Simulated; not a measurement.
Structure of Hf:

```
Hf
1.0
     2.91397    0.00000    0.00000
     0.00000    2.91397    0.00000
     0.00000    0.00000    2.91397
Hf
1
Direct
  0.00000 0.00000 0.00000
```

Basis of the simulation: the end point of a relaxation with DFT PBE, scalar-relativistic, plane waves, PAW; the starting structure was generated, so it need not be a known form of this composition.

**Predict radii and indices of the first 4 visible rings (3 % of the strongest or more) for λ = 0.7107 Å and a flat detector at 310 mm.**

| ring | radius | 2θ (°) | d (Å) | hkl |
| --- | --- | --- | --- | --- |
| 1 | 77.3 mm | 14.01 | 2.91 | 100 |
| 2 | 112.0 mm | 19.86 | 2.06 | 110 |
| 3 | 140.5 mm | 24.39 | 1.682 | 111 |
| 4 | 166.5 mm | 28.23 | 1.457 | 200 |

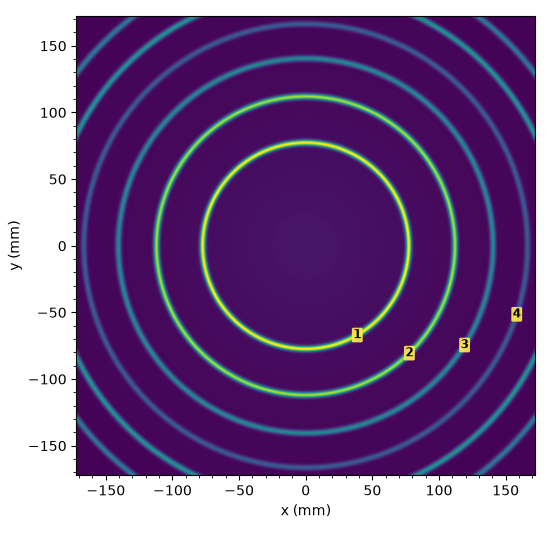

Simulated X-ray powder rings on a flat area detector normal to the beam: λ = 0.7107 Å, sample-to-detector distance 310 mm, axes in mm from the beam centre, for a fine-grained powder without texture. Kinematic intensities with B = 0.8 Å² for all atoms, without absorption; brightness goes as intensity to the power 0.6, clipped at the top. Reflections closer than the ring width show as one ring. The numbers mark the rings of the table.

The PBE cell relaxation behind this took 6.1 s (wall time) on 4 threads (processor not recorded). The program was a development build.
